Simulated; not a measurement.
**Si16H: molecular dynamics (part 5 of 5)**

The same run, continued: Si16H (defect cell, 17 atoms in the cell); DFT PBE, scalar-relativistic, plane waves, PAW, spin-polarised; cutoff 420 eV, 2×2×2 k-mesh, Fermi–Dirac smearing of 0.02 eV, collinear spins. It belongs to a series of runs on one base structure; here: dynamics from the start.

Geometry of the input (Å; fractional positions):
```
0.0000  5.4300  5.4300
5.4300  0.0000  5.4300
5.4300  5.4300  0.0000
Si 0.0047  0.0058  -0.0004
Si 0.1312  0.1263  0.1277
Si 0.0064  0.0006  0.5014
Si 0.1310  0.1264  0.6265
Si 0.0038  0.5020  0.0013
Si 0.1318  0.6260  0.1254
Si 0.0052  0.4994  0.5051
Si 0.1316  0.6272  0.6260
Si 0.5056  0.0035  0.0001
Si 0.6296  0.1265  0.1275
Si 0.5066  0.0006  0.5012
Si 0.6320  0.1249  0.6259
Si 0.5082  0.5021  0.0013
Si 0.6293  0.6283  0.1283
Si 0.5061  0.4992  0.5035
Si 0.6301  0.6271  0.6260
H  -0.0256  0.7829  0.2821
```

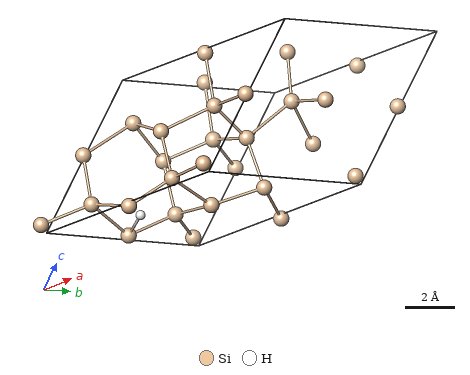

Figure 1. The geometry at step 266 of the log (ball-and-stick view of the cell of the calculation, seen at an oblique angle).

Trajectory as extended XYZ, continued
```
17
Lattice="0.0000 5.4300 5.4300 5.4300 0.0000 5.4300 5.4300 5.4300 0.0000" Properties=species:S:1:pos:R:3:forces:R:3 step=225 time_fs=112.5 energy=-10183.06985 temperature=1534.0
Si    0.2248    0.1682   -0.3396   -0.8368  -1.2170  -0.0585
Si    1.2392    1.3187    1.1717    0.8585   0.5209   2.4937
Si    2.6108    2.7117   -0.1339   -1.1534  -0.1126  -1.9621
Si    4.3987    4.0452    0.9538   -0.0699   0.9883   0.8759
Si    2.6054    0.1877    2.9158   -0.5521   0.7301   0.8574
Si    4.2163    1.7022    4.3150   -0.3912  -0.6637  -2.7008
Si    5.5823    2.8352    2.6416   -1.1187   0.4174   1.0768
Si    6.5919    4.1413    4.2971    0.0417   1.6592  -0.3218
Si   -0.0908    2.6547    2.6961    1.5743  -1.1641   1.1309
Si    1.4338    4.0003    4.0081    0.9628  -0.6014  -0.6608
Si    2.9590    5.2252    2.6161   -0.2140   0.5105  -0.1933
Si    3.9976    6.7745    4.1284    1.1431  -1.5836  -0.0652
Si    2.8491    2.8566    5.6673   -1.9741  -0.0642  -0.6327
Si    3.8594    4.0173    7.2745    0.2806   2.0775  -0.8777
Si    5.2462    5.3998    5.8368    0.3083   0.9728  -0.5523
Si    6.9488    6.8673    7.0049    0.2538  -2.0851  -1.1026
H     3.3199    2.6154    1.0695    0.8871  -0.3850   2.6931
17
Lattice="0.0000 5.4300 5.4300 5.4300 0.0000 5.4300 5.4300 5.4300 0.0000" Properties=species:S:1:pos:R:3:forces:R:3 step=232 time_fs=116.0 energy=-10183.12378 temperature=1710.9
Si    0.2306    0.1894   -0.3410   -0.9639  -2.0175  -0.1965
Si    1.2252    1.3386    1.1437    0.9721   0.3984   3.1270
Si    2.6017    2.7159   -0.1190    0.8977   0.3898  -0.5865
Si    4.4152    4.0835    0.9835   -0.6145   0.1894   0.6745
Si    2.6300    0.2001    2.9023   -0.9690   0.6090   1.0018
Si    4.1919    1.6590    4.3315   -0.3657  -0.2554  -3.0032
Si    5.5883    2.8265    2.6575   -1.4316   0.4278   0.8548
Si    6.5632    4.1384    4.2985    0.3662   1.5260  -0.3242
Si   -0.0631    2.6504    2.7085    0.9937  -1.1301   0.8936
Si    1.4009    3.9964    3.9915    1.3963  -0.4776  -0.2643
Si    2.9498    5.1835    2.6136   -0.2397   1.1322  -0.2665
Si    4.0179    6.7498    4.1284    0.5919  -1.4081   0.0874
Si    2.8802    2.8608    5.6740   -2.1377   0.2377  -0.8109
Si    3.8695    4.0262    7.2883    0.5547   1.7434  -0.8435
Si    5.2303    5.3847    5.8228    0.4442   1.1827  -0.4392
Si    6.9522    6.9100    6.9613    0.3154  -2.6505  -0.6703
H     3.0064    2.4115    1.3019    0.1899   0.1027   0.7659
17
Lattice="0.0000 5.4300 5.4300 5.4300 0.0000 5.4300 5.4300 5.4300 0.0000" Properties=species:S:1:pos:R:3:forces:R:3 step=239 time_fs=119.5 energy=-10182.63753 temperature=1631.3
Si    0.2326    0.2031   -0.3433   -0.9602  -2.6768  -0.3774
Si    1.2147    1.3613    1.1278    1.4061   0.7319   3.4827
Si    2.5951    2.7219   -0.1064    1.5196   0.5816   0.4735
Si    4.4299    4.1244    1.0175   -1.0039  -0.4925   0.5362
Si    2.6516    0.2157    2.8925   -1.3397   0.4333   1.1936
Si    4.1647    1.6126    4.3358   -0.3550   0.2382  -3.1107
Si    5.5886    2.8192    2.6778   -1.4777   0.2824   0.5925
Si    6.5347    4.1419    4.2985    0.7736   1.2444  -0.3437
Si   -0.0299    2.6410    2.7253    0.2622  -1.0655   0.6415
Si    1.3726    3.9902    3.9728    1.8427  -0.2844   0.1310
Si    2.9391    5.1446    2.6099   -0.2552   1.5814  -0.2849
Si    4.0416    6.7180    4.1287    0.0050  -1.1528   0.1294
Si    2.9037    2.8662    5.6776   -2.1282   0.5226  -0.9389
Si    3.8825    4.0430    7.2991    0.7992   1.2688  -0.8353
Si    5.2156    5.3738    5.8063    0.6235   1.2977  -0.2345
Si    6.9571    6.9435    6.9126    0.0969  -2.9074  -0.1760
H     2.7179    2.2084    1.6546    0.1914   0.3971  -0.8791
17
Lattice="0.0000 5.4300 5.4300 5.4300 0.0000 5.4300 5.4300 5.4300 0.0000" Properties=species:S:1:pos:R:3:forces:R:3 step=245 time_fs=122.5 energy=-10182.28341 temperature=1578.9
Si    0.2311    0.2063   -0.3466   -0.7863  -2.8369  -0.4667
Si    1.2102    1.3842    1.1253    1.5120   1.1415   3.3259
Si    2.5943    2.7293   -0.0942    1.6435   1.1043  -0.5148
Si    4.4397    4.1594    1.0498   -1.2325  -1.0979   0.4918
Si    2.6663    0.2311    2.8878   -1.7218   0.1923   1.2210
Si    4.1392    1.5720    4.3292   -0.3124   0.6725  -2.9239
Si    5.5839    2.8136    2.6980   -1.3061   0.0563   0.2771
Si    6.5120    4.1493    4.2975    1.3455   0.8136  -0.2538
Si    0.0007    2.6290    2.7425   -0.4248  -1.1063   0.2807
Si    1.3534    3.9837    3.9566    2.1263  -0.1175   0.4199
Si    2.9287    5.1153    2.6056   -0.2572   1.9210  -0.2522
Si    4.0629    6.6857    4.1295   -0.5675  -0.6157   0.0624
Si    2.9174    2.8728    5.6776   -1.9801   0.6854  -1.1176
Si    3.8968    4.0624    7.3061    0.9637   0.8116  -0.6401
Si    5.2045    5.3685    5.7906    0.7576   1.2495  -0.0865
Si    6.9618    6.9635    6.8685   -0.2341  -2.9318   0.2974
H     2.4741    2.0584    1.9058    0.4740   0.0581  -0.1205
17
Lattice="0.0000 5.4300 5.4300 5.4300 0.0000 5.4300 5.4300 5.4300 0.0000" Properties=species:S:1:pos:R:3:forces:R:3 step=252 time_fs=126.0 energy=-10182.13042 temperature=1639.5
Si    0.2262    0.1991   -0.3523   -0.6418  -2.3597  -0.0918
Si    1.2104    1.4161    1.1348    0.8723   0.6157   1.6679
Si    2.6000    2.7423   -0.0812    1.9095   0.8215  -0.6777
Si    4.4466    4.1976    1.0909   -1.2265  -1.4808   0.2928
Si    2.6775    0.2505    2.8867   -1.7684   0.0830   1.0280
Si    4.1070    1.5252    4.3098   -0.2089   1.0173  -2.4656
Si    5.5730    2.8071    2.7234   -1.0628  -0.2101  -0.1972
Si    6.4896    4.1616    4.2951    1.4898   0.7247  -0.3616
Si    0.0361    2.6099    2.7643   -1.1821  -1.0690   0.0145
Si    1.3387    3.9754    3.9387    2.4437   0.0732   0.7886
Si    2.9150    5.0873    2.5993   -0.2638   2.2180  -0.1282
Si    4.0865    6.6442    4.1306   -1.0450  -0.0797  -0.0668
Si    2.9263    2.8835    5.6731   -1.6699   0.7628  -1.3001
Si    3.9180    4.0891    7.3120    1.0693   0.3534  -0.7222
Si    5.1941    5.3671    5.7713    0.9379   1.2365   0.2464
Si    6.9664    6.9762    6.8163   -0.7256  -2.8036   0.8296
H     2.2360    1.8871    2.2098    1.0723   0.0969   1.1435
17
Lattice="0.0000 5.4300 5.4300 5.4300 0.0000 5.4300 5.4300 5.4300 0.0000" Properties=species:S:1:pos:R:3:forces:R:3 step=259 time_fs=129.5 energy=-10182.27885 temperature=1851.3
Si    0.2184    0.1815   -0.3586   -0.3710  -1.4688   0.5237
Si    1.2146    1.4522    1.1524    0.9584   0.0841   0.6959
Si    2.6140    2.7595   -0.0704    1.8631   0.6935  -0.5245
Si    4.4487    4.2310    1.1349   -1.0159  -1.7774  -0.1239
Si    2.6814    0.2708    2.8902   -1.9541  -0.8481   1.0735
Si    4.0729    1.4808    4.2790    0.3291   1.3881  -1.6818
Si    5.5572    2.7994    2.7490   -0.8378  -0.4878  -0.5486
Si    6.4728    4.1775    4.2912    1.8277   0.5725  -0.4365
Si    0.0679    2.5855    2.7872   -1.8264  -0.9366  -0.0585
Si    1.3337    3.9672    3.9234    2.4867   0.2692   1.2164
Si    2.8996    5.0676    2.5923   -0.2463   2.4685  -0.0087
Si    4.1067    6.6005    4.1315   -1.4004   0.3512  -0.2980
Si    2.9285    2.8978    5.6629   -1.2340   0.7127  -1.3756
Si    3.9447    4.1185    7.3150    0.9919  -0.0625  -0.8309
Si    5.1874    5.3709    5.7523    1.2014   1.2063   0.5417
Si    6.9682    6.9774    6.7653   -1.1897  -2.5895   1.3051
H     2.0994    1.7209    2.6347    0.4174   0.4244   0.5308
17
Lattice="0.0000 5.4300 5.4300 5.4300 0.0000 5.4300 5.4300 5.4300 0.0000" Properties=species:S:1:pos:R:3:forces:R:3 step=266 time_fs=133.0 energy=-10182.24072 temperature=1977.8
Si    0.2086    0.1567   -0.3629   -0.1132  -0.8072   0.9964
Si    1.2233    1.4901    1.1739    1.4488  -0.8527   0.2702
Si    2.6365    2.7803   -0.0615    1.6334   0.5809  -0.4508
Si    4.4464    4.2582    1.1802   -0.8188  -1.9412  -0.4805
Si    2.6773    0.2881    2.8978   -2.2874  -1.6609  -0.0551
Si    4.0387    1.4407    4.2399    0.8273   1.7324  -0.8125
Si    5.5371    2.7893    2.7734   -0.5481  -0.6544  -0.9105
Si    6.4631    4.1966    4.2853    2.2473   0.3281  -0.4711
Si    0.0932    2.5560    2.8107   -2.1065  -0.8337   0.0399
Si    1.3391    3.9597    3.9125    2.3663   0.3948   1.4082
Si    2.8824    5.0578    2.5848   -0.3900   2.7382   0.0530
Si    4.1216    6.5566    4.1311   -1.6791   0.8732  -0.5813
Si    2.9254    2.9157    5.6465   -0.7920   0.5896  -1.2645
Si    3.9767    4.1488    7.3147    0.8426  -0.4433  -0.6545
Si    5.1855    5.3799    5.7348    1.3493   1.0072   0.9032
Si    6.9650    6.9675    6.7178   -1.3471  -2.3200   1.6363
H     1.9997    1.6123    3.1461   -0.6327   1.2689   0.3737
17
Lattice="0.0000 5.4300 5.4300 5.4300 0.0000 5.4300 5.4300 5.4300 0.0000" Properties=species:S:1:pos:R:3:forces:R:3 step=273 time_fs=136.5 energy=-10182.38532 temperature=2191.1
Si    0.1980    0.1275   -0.3632    0.0481  -0.2918   1.2717
Si    1.2385    1.5259    1.1973    1.7832  -1.2921  -0.1954
Si    2.6668    2.8044   -0.0542    1.3073   0.4768  -0.4692
Si    4.4407    4.2781    1.2252   -0.4912  -2.1046  -0.7627
Si    2.6628    0.2996    2.9059   -3.3788  -0.7035  -0.5747
Si    4.0068    1.4067    4.1958    1.2943   2.3080  -0.0727
Si    5.5140    2.7761    2.7947   -0.2559  -0.6612  -1.1056
Si    6.4626    4.2176    4.2772    2.3797  -0.1205  -0.5606
Si    0.1106    2.5219    2.8354   -2.0542  -0.6202   0.3285
Si    1.3548    3.9535    3.9074    2.0970   0.3437   1.5465
Si    2.8629    5.0593    2.5773   -0.5773   2.9050   0.0369
Si    4.1300    6.5149    4.1282   -1.9131   1.4250  -0.8180
Si    2.9188    2.9368    5.6241   -0.4834   0.4409  -1.0127
Si    4.0134    4.1783    7.3116    0.4951  -0.9087  -0.4896
Si    5.1892    5.3936    5.7206    1.4469   0.7937   1.2584
Si    6.9560    6.9474    6.6756   -1.2450  -1.9193   1.7584
H     1.8350    1.6221    3.7121   -0.4526  -0.0713  -0.1392
17
Lattice="0.0000 5.4300 5.4300 5.4300 0.0000 5.4300 5.4300 5.4300 0.0000" Properties=species:S:1:pos:R:3:forces:R:3 step=280 time_fs=140.0 energy=-10182.32830 temperature=2301.1
Si    0.1871    0.0961   -0.3581   -0.1069   0.1679   1.4050
Si    1.2616    1.5575    1.2208    1.7422  -1.3866  -0.5512
Si    2.7037    2.8314   -0.0486    0.9166   0.3575  -0.3502
Si    4.4326    4.2897    1.2684   -0.0638  -2.1654  -1.0090
Si    2.6339    0.3079    2.9117   -3.4916  -1.4549  -1.1087
Si    3.9793    1.3813    4.1500    1.8001   2.7017   0.8607
Si    5.4889    2.7597    2.8121   -0.0814  -0.5565  -1.0946
Si    6.4722    4.2388    4.2664    2.3475  -0.4582  -0.7258
Si    0.1198    2.4841    2.8622   -2.1303  -0.1301   0.5273
Si    1.3800    3.9485    3.9085    1.6991   0.1882   1.4567
Si    2.8403    5.0731    2.5698   -0.8143   2.8919   0.0590
Si    4.1306    6.4778    4.1218   -1.9888   1.7652  -0.9797
Si    2.9098    2.9605    5.5966   -0.2433   0.1398  -0.6700
Si    4.0535    4.2050    7.3062    0.1157  -0.9815  -0.4166
Si    5.1992    5.4111    5.7112    1.4592   0.4983   1.5622
Si    6.9415    6.9185    6.6392   -0.9467  -1.3644   1.3139
H     1.6106    1.6393    4.2850   -0.2132  -0.2129  -0.2790
17
Lattice="0.0000 5.4300 5.4300 5.4300 0.0000 5.4300 5.4300 5.4300 0.0000" Properties=species:S:1:pos:R:3:forces:R:3 step=286 time_fs=143.0 energy=-10182.55887 temperature=2519.9
Si    0.1772    0.0689   -0.3489   -0.1376   0.5180   1.4585
Si    1.2879    1.5807    1.2397    1.5478  -1.5378  -0.9227
Si    2.7393    2.8564   -0.0450    0.7979   0.2092  -0.3407
Si    4.4252    4.2926    1.3030    0.0333  -2.1519  -1.2070
Si    2.5967    0.3104    2.9132   -3.1642  -2.1477  -1.7071
Si    3.9611    1.3679    4.1124    2.1751   2.7194   1.4641
Si    5.4666    2.7434    2.8237    0.0196  -0.2929  -1.1407
Si    6.4885    4.2560    4.2545    2.1382  -0.5830  -0.6451
Si    0.1207    2.4503    2.8875   -2.1153   0.4750   0.4202
Si    1.4079    3.9449    3.9144    1.0643   0.1311   1.1828
Si    2.8178    5.0951    2.5633   -0.5884   2.7090   0.0095
Si    4.1242    6.4510    4.1129   -2.2223   1.9080  -0.8924
Si    2.9012    2.9818    5.5701    0.1267   0.0330  -0.2304
Si    4.0892    4.2253    7.3001   -0.2351  -1.0126  -0.1965
Si    5.2129    5.4282    5.7081    1.1653  -0.0709   1.4687
Si    6.9255    6.8884    6.6118   -0.5703  -0.7033   0.8707
H     1.3937    1.6330    4.7698   -0.0350  -0.2027   0.4081
17
Lattice="0.0000 5.4300 5.4300 5.4300 0.0000 5.4300 5.4300 5.4300 0.0000" Properties=species:S:1:pos:R:3:forces:R:3 step=293 time_fs=146.5 energy=-10182.16075 temperature=2435.6
Si    0.1647    0.0386   -0.3322   -0.1989   0.8699   1.4884
Si    1.3251    1.6023    1.2584    1.0371  -1.4710  -1.2728
Si    2.7849    2.8871   -0.0420    0.5505   0.1549  -0.3641
Si    4.4164    4.2875    1.3396    0.1063  -2.1335  -1.2824
Si    2.5400    0.3050    2.9082   -2.3570  -2.2613  -2.0216
Si    3.9480    1.3625    4.0734    2.2601   2.3205   1.8898
Si    5.4401    2.7229    2.8329    0.3708  -0.0386  -1.3566
Si    6.5164    4.2741    4.2380    1.8655  -0.8938  -0.2747
Si    0.1133    2.4119    2.9190   -1.8966   1.0601  -0.1246
Si    1.4453    3.9410    3.9262    0.2945  -0.0739   0.9893
Si    2.7887    5.1320    2.5554   -0.3903   2.3987  -0.3332
Si    4.1080    6.4266    4.0990   -2.0951   1.9291  -0.4678
Si    2.8916    3.0075    5.5377    0.9945   0.0483   0.4195
Si    4.1308    4.2455    7.2921   -0.7422  -1.2106  -0.1078
Si    5.2334    5.4480    5.7100    0.2020  -1.0747   0.9148
Si    6.9044    6.8498    6.5845    1.3470  -0.4854   7.3003
H     1.1240    1.6104    5.3455   -1.3480   0.8610  -5.3963
17
Lattice="0.0000 5.4300 5.4300 5.4300 0.0000 5.4300 5.4300 5.4300 0.0000" Properties=species:S:1:pos:R:3:forces:R:3 step=300 time_fs=150.0 energy=-10182.61375 temperature=2730.3
Si    0.1513    0.0113   -0.3089   -0.0651   1.0940   1.2935
Si    1.3674    1.6181    1.2722    0.4196  -1.3057  -1.3647
Si    2.8337    2.9190   -0.0405    0.2663  -0.1064  -0.2837
Si    4.4079    4.2733    1.3715    0.0380  -1.8033  -1.3168
Si    2.4724    0.2901    2.8947   -1.0592  -1.7430  -1.7093
Si    3.9441    1.3668    4.0416    1.6555   1.6795   1.9563
Si    5.4147    2.7017    2.8367    0.8683   0.1025  -1.2371
Si    6.5527    4.2888    4.2200    1.2469  -1.2130   0.0146
Si    0.0979    2.3773    2.9506   -1.1098   1.5065  -0.4158
Si    1.4847    3.9368    3.9423   -0.6086  -0.0556   0.4736
Si    2.7573    5.1796    2.5461   -0.2310   1.7022  -0.2693
Si    4.0827    6.4098    4.0828   -1.8853   1.8485  -0.0765
Si    2.8858    3.0334    5.5065    1.1169  -0.7585   1.0204
Si    4.1701    4.2609    7.2835   -1.2652  -1.4610   0.1481
Si    5.2554    5.4638    5.7157    0.0041  -1.3259   0.1516
Si    6.8890    6.8086    6.5833    1.2617   1.0205   3.5372
H     0.6841    1.6845    5.4079   -0.6530   0.8186  -1.9219
```

Key numbers

| quantity | value |
| --- | --- |
| outcome | finished |
| mean temperature over the second half | 1534 K |
| trajectory | 300 steps, 150 fs |
| ensemble | nvt_nose_hoover |
| temperature in the input | 1200.0 K |
| time step | 0.5 fs |
| electrons treated | 65 |
| potential energy (free energy of the electrons) (last step) | −10182.6138 eV |
| Fermi energy (last step) | 6.641 eV |
| net moment of the cell (last step) | 0.00 μB |
| integrated absolute moment (last step) | 0.00 μB |
| largest force (length of the vector) (last step) | 3.892 eV/Å |
| wall time | 15 min |
| peak memory | 0.66 GiB |

Remarks

The program warns: spin is on but no starting moments are given. The input asks for low accuracy. The k-point mesh may be coarse for a cell of this size, so the results may not be converged. So short a trajectory is not equilibrated.

Hardware used: one thread of Intel Xeon 6975P-C (Granite Rapids). The host was shared with other jobs. The program was a development build.
